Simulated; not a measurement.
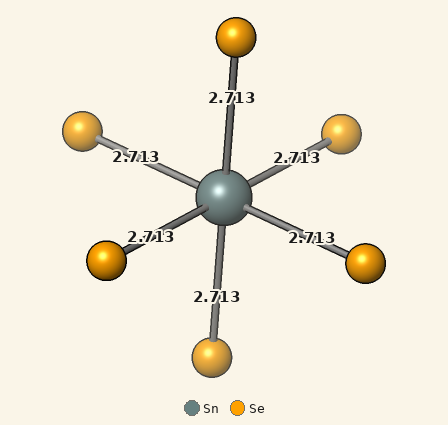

The surroundings of site Sn1 (at 0.000, 0.000, 0.000) in SnSe$_{2}$ (P-3m1, No. 164), with bond lengths in Å.

Source of the atomic positions: the input geometry of an electronic-structure calculation (not necessarily at equilibrium); the starting structure was generated, so it need not be a known form of this composition.

```
Sn Se
1.0
     3.82515    0.00000    0.00000
    -1.91257    3.31268    0.00000
     0.00000    0.00000    6.22708
Sn Se
1 2
Direct
  0.00000 0.00000 0.00000
  0.33333 0.66667 0.25308
  0.66667 0.33333 0.74692
```

Bond valence s = exp((R0 − d)/b), R0 fitted to published crystal structures with b = 0.37 Å; R0 in Å: Sn4+–Se 2.522.

> Calculate the bond-valence sum of Sn1 from the bonds drawn.

6 × 0.597 = 3.58 v.u., against a formal valence of 4: underbonded (bonds long for this ion) by 0.42.

> And over the whole structure?

| site | x, y, z | formal valence | bond-valence sum | difference |
| --- | --- | --- | --- | --- |
| Sn1 | 0.000, 0.000, 0.000 | +4 | 3.60 | -0.40 |
| Se1 | 0.333, 0.667, 0.253 | −2 | 1.80 | -0.20 |

These sums include all anions within 5 Å. The global instability index (root mean square of the differences over all atoms) is 0.29 v.u.: above 0.2, which by the usual rule of thumb marks a strained structure, or a parameter that doesn't suit the bond. The cell was not relaxed for this table, and a volume that is off by a few per cent shifts all sums together.

Cost: the PBE single point behind this (3 atoms in its input) took 6.2 s of wall time on 2 threads (processor not recorded). The program was a development build.
